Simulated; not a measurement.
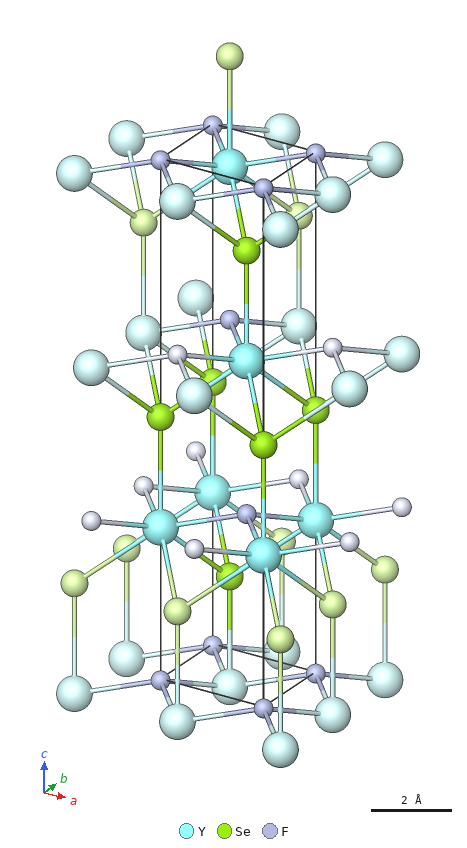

Ball-and-stick drawing of the structure, looking slightly off an axis. The conventional unit cell is drawn as a box. Outside the box, the atoms bonded to those within are drawn, in fainter colours.

YSeF, space group R3m (No. 160), a = 3.994 Å, b = 3.994 Å, c = 13.525 Å, α = 90.00°, β = 90.00°, γ = 120.00°. Origin of the cell: a structure type filled with these elements by a generator (whether the compound takes this form wasn't checked). Earlier steps of the study may have refined or changed the cell and positions. It went into a calculation with the program.

This one geometry was computed with an electronic-structure code (DFT, plane waves, PAW) at three levels of theory: PBE+D3(BJ), HSE06 and LDA.

Q: Which level gives the highest pressure at this volume, and what does that say about its equilibrium volume?

A: Highest: HSE06 (0.8 GPa), which points to the largest equilibrium volume. Lowest, with the smallest volume: LDA (-3.9 GPa). Levels within 0.5 GPa of each other can't be told apart.

Q: How does the band gap change with the level of theory?

A: LDA: a gap of 2.59 eV, indirect; PBE+D3(BJ): a gap of 2.77 eV, indirect; HSE06: a gap of 3.78 eV, indirect.

Q: Collect the results in a table.

A:
| level | cutoff (eV) | k-mesh of the run's cell | gap (eV) | pressure (GPa) |
| --- | --- | --- | --- | --- |
| PBE+D3(BJ) | 420 | 6×6×6 | 2.77 | 0.0 |
| HSE06 | 420 | 6×6×6 | 3.78 | 0.8 |
| LDA | 420 | 6×6×6 | 2.59 | -3.9 |

Gaps are taken on the k-mesh, the band path or extra points of each run.

Wall time of the runs with 3 atoms in the input: LDA single point, 38 s; PBE+D3(BJ) single point, 42 s; HSE06 single point, 17 min. They ran on one thread of Arm Neoverse V1. Launch command: `dft run input.yaml --threads 1 --pin off --max-ram 2560MiB --backend cpu --events-out ev --progress --plain --runs-dir out`. Each time covers all that its run computed. The hosts were shared, and the program was a development build.
